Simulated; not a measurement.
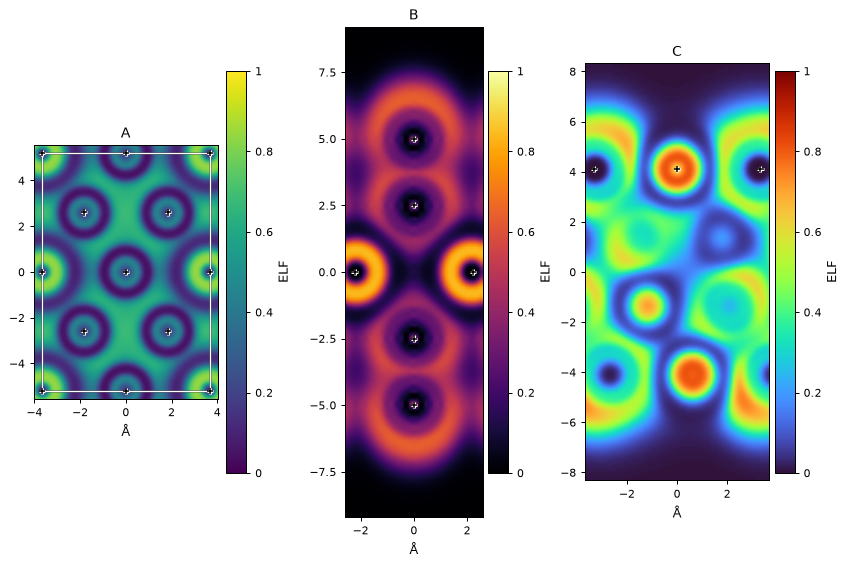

The electron localisation function of 3 systems, each on a plane through atoms (crosses mark nuclei in the plane).

The calculation used an electronic-structure code, DFT PBE, scalar-relativistic, plane waves, PAW.

System 1: LaGa2 (slab), the (100) plane of the calculation cell, a cut from vacuum to vacuum. Built by placing these elements on a known structure type; computed without spin polarisation.

System 2: YbSn (slab), the (110) plane of the calculation cell, a cut from vacuum to vacuum. Built by placing these elements on a known structure type; computed without spin polarisation; no Hubbard U on the f states and no spin–orbit coupling.

```
CELL_PARAMETERS angstrom
3.47581 0.00000 0.00000
0.00000 5.66739 0.00000
0.00000 0.00000 23.23611
ATOMIC_POSITIONS crystal
Yb 0.00000 0.37614 0.32277
Sn 0.50000 0.87614 0.32277
Yb 0.00000 0.75227 0.44092
Sn 0.50000 0.25227 0.44092
Yb 0.00000 0.12841 0.55908
Sn 0.50000 0.62841 0.55908
Yb 0.00000 0.50455 0.67723
Sn 0.50000 0.00455 0.67723
```

System 3: GdMg3, the (101) plane of the conventional cell. Space group Fm-3m; a generated structure, not necessarily the stable one; built by placing these elements on a known structure type; spin-polarised.

```cif
data_structure
_symmetry_space_group_name_H-M 'P 1'
_symmetry_Int_Tables_number 1
_cell_length_a 7.3576
_cell_length_b 7.3576
_cell_length_c 7.3576
_cell_angle_alpha 90.000
_cell_angle_beta 90.000
_cell_angle_gamma 90.000
_cell_volume 398.29
loop_
_atom_site_label
_atom_site_type_symbol
_atom_site_fract_x
_atom_site_fract_y
_atom_site_fract_z
_atom_site_occupancy
Gd1 Gd 0.00000 0.00000 0.00000 1
Gd2 Gd 0.50000 0.50000 0.00000 1
Gd3 Gd 0.50000 0.00000 0.50000 1
Gd4 Gd 0.00000 0.50000 0.50000 1
Mg1 Mg 0.50000 0.00000 0.00000 1
Mg2 Mg 0.00000 0.50000 0.00000 1
Mg3 Mg 0.00000 0.00000 0.50000 1
Mg4 Mg 0.50000 0.50000 0.50000 1
Mg5 Mg 0.25000 0.25000 0.25000 1
Mg6 Mg 0.75000 0.75000 0.25000 1
Mg7 Mg 0.75000 0.25000 0.75000 1
Mg8 Mg 0.25000 0.75000 0.75000 1
Mg9 Mg 0.75000 0.25000 0.25000 1
Mg10 Mg 0.25000 0.75000 0.25000 1
Mg11 Mg 0.25000 0.25000 0.75000 1
Mg12 Mg 0.75000 0.75000 0.75000 1
```

**Match each panel to its system.**

Panel A is system 3, GdMg3: the plane holds Gd and Mg. Mg–Mg (3.19 Å): the ELF peaks at about 0.65 between the atoms. Panel B is system 1, LaGa2: the plane holds Ga and La. Ga–Ga (2.50 Å): the ELF is about 0.50 at the midpoint. Panel C is system 2, YbSn: the plane holds Yb and Sn. Yb–Sn (3.32 Å): the ELF peaks at about 0.55 in the valence shell of Sn, 1.4 Å from its nucleus, and drops to about 0.10 between the two atoms: no shared electron pair shows on this line.

Wall-clock times: PBE cell relaxation (4 atoms), 24 s on 4 threads; PBE single point (2 runs, 8 to 9 atoms), 37 to 41 s each on 2 to 4 threads. They ran on AMD EPYC 9R45 (Zen 5) or Intel Xeon at 2.7 GHz. Launch command of the longest: `dft run input.yaml --threads 4 --pin off --max-ram 10240MiB --backend cpu --events-out ev --progress --plain --runs-dir out`. The times give a sense of scale, and aren't a controlled comparison. The hosts were shared, and the program was a development build.
